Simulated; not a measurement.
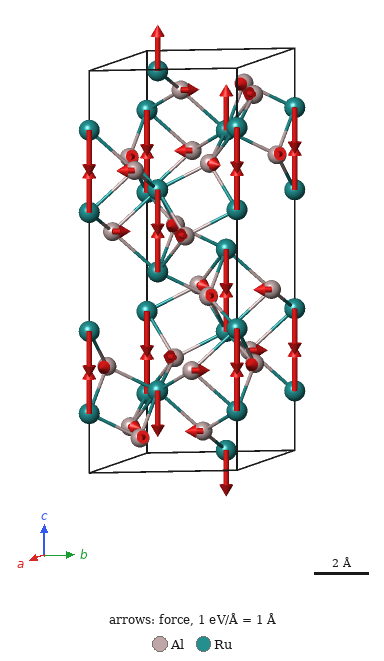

Starting geometry of solid Al3Ru2 (built on the corundum_167 type) (coarse preliminary run) with the computed forces as red arrows. The picture is a ball-and-stick view of the conventional cell (3 times the calculation's cell), seen slightly off an axis. Lengths and directions refer to the drawn axes.

Case: corundum type (R-3c, No. 167).

Theory: DFT PBE, scalar-relativistic, plane waves, PAW. Set-up: plane-wave cutoff 420 eV; k-point mesh 6 × 6 × 6; occupations gaussian; smearing width 0.1 eV; no spin polarisation; cell and atoms relaxed; force threshold 0.04 eV/Å; at most 70 steps.

Is this structure relaxed? If not, where do the atoms go?

Answer. It isn't relaxed: the largest force vector, on Ru atoms, is 1.76 eV/Å. The final displacements have little in common with the starting forces (cosine between the two patterns 0.20). The largest moves relative to the cell, 0.70 Å, are those of Al atoms. By element the largest moves are Al 0.70 Å, Ru 0.65 Å. The drawn cell changes as follows: a = b 5.577 → 5.208 Å (−6.6 %), c 15.225 → 19.802 Å (+30.1 %); the volume changes by +13.4 %. Near-neighbour distances that change, for instance: Al–Al 3.358 → 2.657 Å, Ru–Ru 3.111 → 2.740 Å, Al–Ru 2.310 → 2.676 Å, Al–Ru 2.173 → 2.466 Å. Bond angles that change, for instance: Ru–Al–Ru 120.4° → 165.8°, Al–Ru–Al 101.2° → 65.2°, Ru–Al–Ru 84.7° → 61.6°. The space group stays R-3c (No. 167). Over 14 accepted moves (16 points after the start) the energy falls by 10.982 eV per cell of the calculation. The largest force component goes from 1.8 to 0.04 eV/Å. Pressure: 55.03 GPa at the start and 0.08 GPa at the end. At 2 points the geometry stayed and the basis and grid were re-selected for the new cell (energy shift of 0.309 eV per cell of the calculation at most each time).

Timing: the PBE cell relaxation behind this (10 atoms in its input) took 3.4 min (wall time) on one thread of Arm Neoverse V2, with a peak memory of 0.54 GiB. The command was `dft run input.yaml --threads 1 --pin off --max-ram 2560MiB --backend cpu --events-out ev --progress --plain --runs-dir out`. The host was shared, so the time is rough. The program was a development build.
